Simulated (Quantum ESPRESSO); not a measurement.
CuO: projected density-of-states run (part 1 of 3)

The run: projected density-of-states run of CuO (P-6m2, 2 atoms in the cell). Method and program: Kohn-Sham DFT of a periodic cell, LDA, DFT+U, SSSP 1.3 efficiency PBE, no spin polarisation (Quantum ESPRESSO 7.5).

The structure was built on a prototype by a generator; it need not be a known phase.

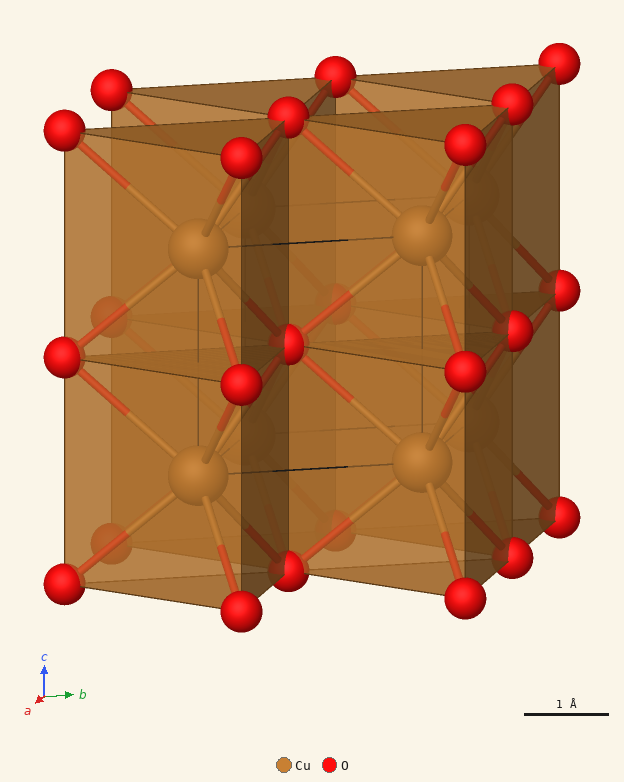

The input geometry (polyhedral view of the cell of the calculation, seen slightly off an axis; polyhedra are completed across the faces of the cell).

**Key numbers**

- outcome: converged
- space group (tolerance 0.01 Å): P-6m2 (187)
- electrons treated: 17
- free energy: −3381.9648 eV
- Fermi energy: 9.106 eV
- gap on the k-point mesh: none (metallic)
- pressure: −13.18 GPa
- largest force (length of the vector): under 0.001 eV/Å
- hardware: 1 thread of Intel Xeon @ 2.50GHz (Skylake/Cascade Lake), 96 GiB of memory available, shared host
- wall time: 65 s
- peak memory: 0.14 GiB

**Remarks**

Also noted for this run: potentials made for another functional. Points of doubt noted for this run: potentials made for another functional. The run has no spin polarisation, so a magnetic state may lie lower.

**Input**
```
&CONTROL
  calculation = 'scf'
  prefix = 'pwscf'
  outdir = './tmp'
  pseudo_dir = './pseudo'
  tprnfor = .true.
  tstress = .true.
  disk_io = 'low'
/
&SYSTEM
  ibrav = 0
  nat = 2
  ntyp = 2
  ecutwfc = 55
  ecutrho = 440
  nbnd = 18
  input_dft = 'pz'
  occupations = 'smearing'
  smearing = 'fd'
  degauss = 0.00367493
/
&ELECTRONS
  conv_thr = 4d-10
  electron_maxstep = 120
  mixing_beta = 0.3
/
ATOMIC_SPECIES
Cu    63.5460 Cu.paw.z_11.ld1.psl.v1.0.0-low.upf
O     15.9990 O.pbe-n-kjpaw_psl.0.1.UPF
CELL_PARAMETERS bohr
   5.3598776583    0.0000000000    0.0000000000
  -2.6799388197    4.6417902158    0.0000000000
   0.0000000000    0.0000000000    5.2309750363
ATOMIC_POSITIONS bohr
Cu     0.0000000000    0.0000000000    0.0000000000
O      2.6799388323    1.5472634053    2.6154875181
K_POINTS automatic
11 11 10 0 0 0
HUBBARD {ortho-atomic}
U Cu-3d 4.0
```

**File pp_density.in**
```
&INPUTPP
  prefix = 'pwscf'
  outdir = './tmp'
  filplot = 'density.dat'
  plot_num = 0
/
&PLOT
  nfile = 1
  filepp(1) = 'density.dat'
  iflag = 3
  output_format = 6
  fileout = 'density.cube'
/
```

**File pp_potential.in**
```
&INPUTPP
  prefix = 'pwscf'
  outdir = './tmp'
  filplot = 'potential.dat'
  plot_num = 11
/
&PLOT
  nfile = 1
  filepp(1) = 'potential.dat'
  iflag = 3
  output_format = 6
  fileout = 'potential.cube'
/
```

**File nscf.in**
```
&CONTROL
  calculation = 'nscf'
  prefix = 'pwscf'
  outdir = './tmp'
  pseudo_dir = './pseudo'
  disk_io = 'low'
/
&SYSTEM
  ibrav = 0
  nat = 2
  ntyp = 2
  ecutwfc = 55
  ecutrho = 440
  nbnd = 18
  input_dft = 'pz'
  occupations = 'tetrahedra_opt'
/
&ELECTRONS
  conv_thr = 1d-08
  electron_maxstep = 120
  mixing_beta = 0.3
/
ATOMIC_SPECIES
Cu    63.5460 Cu.paw.z_11.ld1.psl.v1.0.0-low.upf
O     15.9990 O.pbe-n-kjpaw_psl.0.1.UPF
CELL_PARAMETERS bohr
   5.3598776583    0.0000000000    0.0000000000
  -2.6799388197    4.6417902158    0.0000000000
   0.0000000000    0.0000000000    5.2309750363
ATOMIC_POSITIONS bohr
Cu     0.0000000000    0.0000000000    0.0000000000
O      2.6799388323    1.5472634053    2.6154875181
K_POINTS automatic
17 17 15 0 0 0
HUBBARD {ortho-atomic}
U Cu-3d 4.0
```

**File projwfc.in**
```
&PROJWFC
  prefix = 'pwscf'
  outdir = './tmp'
  filpdos = 'p'
  Emin = -6
  Emax = 19
  DeltaE = 0.05
/
```

Launched with:
```bash
OMP_NUM_THREADS=1 pw.x -in pw.in > pw.out
OMP_NUM_THREADS=1 pp.x -in pp_density.in > pp_density.out
OMP_NUM_THREADS=1 pp.x -in pp_potential.in > pp_potential.out
OMP_NUM_THREADS=1 pw.x -in nscf.in > nscf.out
OMP_NUM_THREADS=1 projwfc.x -in projwfc.in > projwfc.out
```

**The program's output**
```
This program is part of the open-source Quantum ESPRESSO suite
     for quantum simulation of materials; please cite
         "P. Giannozzi et al., J. Phys.:Condens. Matter 21 395502 (2009);
         "P. Giannozzi et al., J. Phys.:Condens. Matter 29 465901 (2017);
         "P. Giannozzi et al., J. Chem. Phys. 152 154105 (2020);
          URL
     in publications or presentations arising from this work. More details at

     file Cu.paw.z_11.ld1.psl.v1.0.0-low.upf: wavefunction(s)  4S 3D renormalized
     file O.pbe-n-kjpaw_psl.0.1.UPF: wavefunction(s)  2P renormalized

     IMPORTANT: XC functional enforced from input :
     Exchange-correlation= PZ
                           (   1   1   0   0   0   0   0)
     Any further DFT definition will be discarded
     Please, verify this is what you really want

     Message from routine setup:
     using ibrav=0 with symmetry is DISCOURAGED, use correct ibrav instead

     G-vector sticks info
     --------------------
     sticks:   dense  smooth     PW     G-vecs:    dense   smooth      PW
     Sum         859     433    139                20213     7165    1279

     Using Slab Decomposition

     bravais-lattice index     =            0
     lattice parameter (alat)  =       5.3599  a.u.
     unit-cell volume          =     130.1437 (a.u.)^3
     number of atoms/cell      =            2
     number of atomic types    =            2
     number of electrons       =        17.00
     number of Kohn-Sham states=           18
     kinetic-energy cutoff     =      55.0000  Ry
     charge density cutoff     =     440.0000  Ry
     scf convergence threshold =      4.0E-10
     mixing beta               =       0.3000
     number of iterations used =            8  plain     mixing
     Exchange-correlation= PZ
                           (   1   1   0   0   0   0   0)
     Hubbard projectors: ortho-atomic
     Hubbard parameters of DFT+U (Dudarev formulation) in eV:
     U(Cu-3d) =  4.0000

     Internal variables: lda_plus_u =T, lda_plus_u_kind = 0

     Internal variables: orbital_resolved =F, hub_pot_fix =F, apply_U = F

     celldm(1)=   5.359878  celldm(2)=   0.000000  celldm(3)=   0.000000
     celldm(4)=   0.000000  celldm(5)=   0.000000  celldm(6)=   0.000000

     crystal axes: (cart. coord. in units of alat)
               a(1) = (   1.000000   0.000000   0.000000 )
               a(2) = (  -0.500000   0.866025   0.000000 )
               a(3) = (   0.000000   0.000000   0.975950 )

     reciprocal axes: (cart. coord. in units 2 pi/alat)
               b(1) = (  1.000000  0.577350 -0.000000 )
               b(2) = (  0.000000  1.154701  0.000000 )
               b(3) = (  0.000000 -0.000000  1.024642 )

     PseudoPot. # 1 for Cu read from file:
     Cu.paw.z_11.ld1.psl.v1.0.0-low.upf
     Pseudo is Projector augmented-wave + core cor, Zval = 11.0
     Generated using &quot;atomic&quot; code by A. Dal Corso  v.6.3MaX
     Shape of augmentation charge: PSQ
     Using radial grid of 1199 points,  6 beta functions with:
                l(1) =   0
                l(2) =   0
                l(3) =   1
                l(4) =   1
                l(5) =   2
                l(6) =   2
     Q(r) pseudized with 0 coefficients

     PseudoPot. # 2 for O  read from file:
     O.pbe-n-kjpaw_psl.0.1.UPF
     Pseudo is Projector augmented-wave + core cor, Zval =  6.0
     Generated using "atomic" code by A. Dal Corso  v.5.0.99 svn rev. 10869
     Shape of augmentation charge: BESSEL
     Using radial grid of 1095 points,  4 beta functions with:
                l(1) =   0
                l(2) =   0
                l(3) =   1
                l(4) =   1
     Q(r) pseudized with 0 coefficients

     atomic species   valence    mass     pseudopotential
     Cu               11.00    63.54600     Cu( 1.00)
     O                 6.00    15.99900     O ( 1.00)

     12 Sym. Ops. (no inversion) found

   Cartesian axes

     site n.     atom                  positions (alat units)
         1        Cu     tau(   1) = (   0.0000000   0.0000000   0.0000000  )
         2        O      tau(   2) = (   0.5000000   0.2886751   0.4879752  )

     number of k points=    96  Fermi-Dirac smearing, width (Ry)=  0.0037
                       cart. coord. in units 2pi/alat
        k(    1) = (   0.0000000   0.0000000   0.0000000), wk =   0.0016529
        k(    2) = (   0.0000000   0.0000000   0.1024642), wk =   0.0033058
        k(    3) = (   0.0000000   0.0000000   0.2049284), wk =   0.0033058
        k(    4) = (   0.0000000   0.0000000   0.3073927), wk =   0.0033058
        k(    5) = (   0.0000000   0.0000000   0.4098569), wk =   0.0033058
        k(    6) = (   0.0000000   0.0000000  -0.5123211), wk =   0.0016529
        k(    7) = (   0.0000000   0.1049728   0.0000000), wk =   0.0099174
        k(    8) = (   0.0000000   0.1049728   0.1024642), wk =   0.0198347
        k(    9) = (   0.0000000   0.1049728   0.2049284), wk =   0.0198347
        k(   10) = (   0.0000000   0.1049728   0.3073927), wk =   0.0198347
        k(   11) = (   0.0000000   0.1049728   0.4098569), wk =   0.0198347
        k(   12) = (   0.0000000   0.1049728  -0.5123211), wk =   0.0099174
        k(   13) = (   0.0000000   0.2099456   0.0000000), wk =   0.0099174
        k(   14) = (   0.0000000   0.2099456   0.1024642), wk =   0.0198347
        k(   15) = (   0.0000000   0.2099456   0.2049284), wk =   0.0198347
        k(   16) = (   0.0000000   0.2099456   0.3073927), wk =   0.0198347
        k(   17) = (   0.0000000   0.2099456   0.4098569), wk =   0.0198347
        k(   18) = (   0.0000000   0.2099456  -0.5123211), wk =   0.0099174
        k(   19) = (   0.0000000   0.3149183   0.0000000), wk =   0.0099174
        k(   20) = (   0.0000000   0.3149183   0.1024642), wk =   0.0198347
        k(   21) = (   0.0000000   0.3149183   0.2049284), wk =   0.0198347
        k(   22) = (   0.0000000   0.3149183   0.3073927), wk =   0.0198347
        k(   23) = (   0.0000000   0.3149183   0.4098569), wk =   0.0198347
        k(   24) = (   0.0000000   0.3149183  -0.5123211), wk =   0.0099174
        k(   25) = (   0.0000000   0.4198911   0.0000000), wk =   0.0099174
        k(   26) = (   0.0000000   0.4198911   0.1024642), wk =   0.0198347
        k(   27) = (   0.0000000   0.4198911   0.2049284), wk =   0.0198347
        k(   28) = (   0.0000000   0.4198911   0.3073927), wk =   0.0198347
        k(   29) = (   0.0000000   0.4198911   0.4098569), wk =   0.0198347
        k(   30) = (   0.0000000   0.4198911  -0.5123211), wk =   0.0099174
        k(   31) = (   0.0000000   0.5248639   0.0000000), wk =   0.0099174
        k(   32) = (   0.0000000   0.5248639   0.1024642), wk =   0.0198347
        k(   33) = (   0.0000000   0.5248639   0.2049284), wk =   0.0198347
        k(   34) = (   0.0000000   0.5248639   0.3073927), wk =   0.0198347
        k(   35) = (   0.0000000   0.5248639   0.4098569), wk =   0.0198347
        k(   36) = (   0.0000000   0.5248639  -0.5123211), wk =   0.0099174
        k(   37) = (   0.0909091   0.1574592   0.0000000), wk =   0.0099174
        k(   38) = (   0.0909091   0.1574592   0.1024642), wk =   0.0198347
        k(   39) = (   0.0909091   0.1574592   0.2049284), wk =   0.0198347
        k(   40) = (   0.0909091   0.1574592   0.3073927), wk =   0.0198347
        k(   41) = (   0.0909091   0.1574592   0.4098569), wk =   0.0198347
        k(   42) = (   0.0909091   0.1574592  -0.5123211), wk =   0.0099174
        k(   43) = (   0.0909091   0.2624319   0.0000000), wk =   0.0198347
        k(   44) = (   0.0909091   0.2624319   0.1024642), wk =   0.0396694
        k(   45) = (   0.0909091   0.2624319   0.2049284), wk =   0.0396694
        k(   46) = (   0.0909091   0.2624319   0.3073927), wk =   0.0396694
        k(   47) = (   0.0909091   0.2624319   0.4098569), wk =   0.0396694
        k(   48) = (   0.0909091   0.2624319  -0.5123211), wk =   0.0198347
        k(   49) = (   0.0909091   0.3674047   0.0000000), wk =   0.0198347
        k(   50) = (   0.0909091   0.3674047   0.1024642), wk =   0.0396694
        k(   51) = (   0.0909091   0.3674047   0.2049284), wk =   0.0396694
        k(   52) = (   0.0909091   0.3674047   0.3073927), wk =   0.0396694
        k(   53) = (   0.0909091   0.3674047   0.4098569), wk =   0.0396694
        k(   54) = (   0.0909091   0.3674047  -0.5123211), wk =   0.0198347
        k(   55) = (   0.0909091   0.4723775   0.0000000), wk =   0.0198347
        k(   56) = (   0.0909091   0.4723775   0.1024642), wk =   0.0396694
        k(   57) = (   0.0909091   0.4723775   0.2049284), wk =   0.0396694
        k(   58) = (   0.0909091   0.4723775   0.3073927), wk =   0.0396694
        k(   59) = (   0.0909091   0.4723775   0.4098569), wk =   0.0396694
        k(   60) = (   0.0909091   0.4723775  -0.5123211), wk =   0.0198347
        k(   61) = (   0.0909091   0.5773503   0.0000000), wk =   0.0099174
        k(   62) = (   0.0909091   0.5773503   0.1024642), wk =   0.0198347
        k(   63) = (   0.0909091   0.5773503   0.2049284), wk =   0.0198347
        k(   64) = (   0.0909091   0.5773503   0.3073927), wk =   0.0198347
        k(   65) = (   0.0909091   0.5773503   0.4098569), wk =   0.0198347
        k(   66) = (   0.0909091   0.5773503  -0.5123211), wk =   0.0099174
        k(   67) = (   0.1818182   0.3149183   0.0000000), wk =   0.0099174
        k(   68) = (   0.1818182   0.3149183   0.1024642), wk =   0.0198347
        k(   69) = (   0.1818182   0.3149183   0.2049284), wk =   0.0198347
        k(   70) = (   0.1818182   0.3149183   0.3073927), wk =   0.0198347
        k(   71) = (   0.1818182   0.3149183   0.4098569), wk =   0.0198347
        k(   72) = (   0.1818182   0.3149183  -0.5123211), wk =   0.0099174
        k(   73) = (   0.1818182   0.4198911   0.0000000), wk =   0.0198347
        k(   74) = (   0.1818182   0.4198911   0.1024642), wk =   0.0396694
        k(   75) = (   0.1818182   0.4198911   0.2049284), wk =   0.0396694
        k(   76) = (   0.1818182   0.4198911   0.3073927), wk =   0.0396694
        k(   77) = (   0.1818182   0.4198911   0.4098569), wk =   0.0396694
        k(   78) = (   0.1818182   0.4198911  -0.5123211), wk =   0.0198347
        k(   79) = (   0.1818182   0.5248639   0.0000000), wk =   0.0198347
        k(   80) = (   0.1818182   0.5248639   0.1024642), wk =   0.0396694
        k(   81) = (   0.1818182   0.5248639   0.2049284), wk =   0.0396694
        k(   82) = (   0.1818182   0.5248639   0.3073927), wk =   0.0396694
        k(   83) = (   0.1818182   0.5248639   0.4098569), wk =   0.0396694
        k(   84) = (   0.1818182   0.5248639  -0.5123211), wk =   0.0198347
        k(   85) = (   0.2727273   0.4723775   0.0000000), wk =   0.0099174
        k(   86) = (   0.2727273   0.4723775   0.1024642), wk =   0.0198347
        k(   87) = (   0.2727273   0.4723775   0.2049284), wk =   0.0198347
        k(   88) = (   0.2727273   0.4723775   0.3073927), wk =   0.0198347
        k(   89) = (   0.2727273   0.4723775   0.4098569), wk =   0.0198347
        k(   90) = (   0.2727273   0.4723775  -0.5123211), wk =   0.0099174
        k(   91) = (   0.2727273   0.5773503   0.0000000), wk =   0.0099174
        k(   92) = (   0.2727273   0.5773503   0.1024642), wk =   0.0198347
        k(   93) = (   0.2727273   0.5773503   0.2049284), wk =   0.0198347
        k(   94) = (   0.2727273   0.5773503   0.3073927), wk =   0.0198347
        k(   95) = (   0.2727273   0.5773503   0.4098569), wk =   0.0198347
        k(   96) = (   0.2727273   0.5773503  -0.5123211), wk =   0.0099174

     Dense  grid:    20213 G-vectors     FFT dimensions: (  36,  36,  36)

     Smooth grid:     7165 G-vectors     FFT dimensions: (  25,  25,  25)

     Initial potential from superposition of free atoms

     starting charge      16.9998, renormalised to      17.0000

     STARTING HUBBARD OCCUPATIONS:

     =================== HUBBARD OCCUPATIONS ===================
     ------------------------ ATOM    1 ------------------------
     Tr[ns(  1)] =   9.50000
     eigenvalues:
       0.950  0.950  0.950  0.950  0.950
     eigenvectors (columns):
       1.000  0.000  0.000  0.000  0.000
       0.000  1.000  0.000  0.000  0.000
       0.000  0.000  1.000  0.000  0.000
       0.000  0.000  0.000  1.000  0.000
       0.000  0.000  0.000  0.000  1.000
     occupation matrix ns (before diag.):
       0.950  0.000  0.000  0.000  0.000
       0.000  0.950  0.000  0.000  0.000
       0.000  0.000  0.950  0.000  0.000
       0.000  0.000  0.000  0.950  0.000
       0.000  0.000  0.000  0.000  0.950

     Number of occupied Hubbard levels =    9.5000

     Atomic wfc used for Hubbard projectors are orthogonalized

     Starting wfcs are   13 randomized atomic wfcs +    5 random wfcs

     Self-consistent Calculation

     iteration #  1     ecut=    55.00 Ry     beta= 0.30
     Davidson diagonalization with overlap
     ethr =  1.00E-02,  avg # of iterations =  5.5
```
